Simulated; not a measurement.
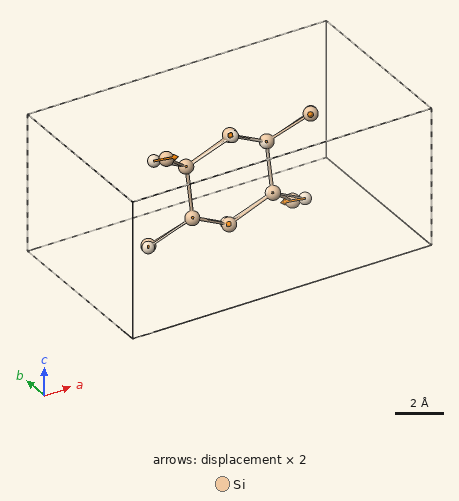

This is a relaxation of a wire of composition Si. The starting structure is drawn faded, the final one solid; orange arrows show the displacements, 2 times their true length.

A ball-and-stick model of the cell of the calculation, with the vacuum cut short, seen from a free direction.

Case: armchair ribbon, 5 formula units a period.

Level of theory: DFT PBE, scalar-relativistic, plane waves, PAW. Settings: plane-wave cutoff 420 eV; k-point mesh 1 × 1 × 8; occupations gaussian; smearing width 0.05 eV; no spin polarisation; cell relaxed at fixed a, b, alpha, beta, gamma; force threshold 0.02 eV/Å; at most 45 steps.

Q: What happened in the run?

A: After 8 accepted moves (10 points after the start) the energy has fallen by 0.928 eV per cell of the calculation. Largest force component: 0.47 eV/Å at the start, 0.0047 eV/Å at the end. The line search rejected the trial step at point 8 of the run, counted from 0. The SCF was repeated once at an unchanged geometry on a basis and grid sized afresh for the cell, which shifted the energy by less than 0.05 meV per cell of the calculation at most. The largest moves relative to the centre of the atoms, 0.65 Å, are those of Si atoms. Along the periodic axis the drawn cell goes c 6.701 → 6.693 Å (−0.1 %). Some distances before and after: Si–Si 2.279 → 2.236 Å, Si–Si 2.279 → 2.319 Å, Si–Si 2.279 → 2.292 Å. Bond angles that change, for instance: Si–Si–Si 116.2° → 99.9°, Si–Si–Si 116.2° → 105.1°, Si–Si–Si 116.2° → 121.9°. The run took 58 s on 4 threads of Arm Neoverse V1, with other jobs on the host, peak memory 1.5 GiB.
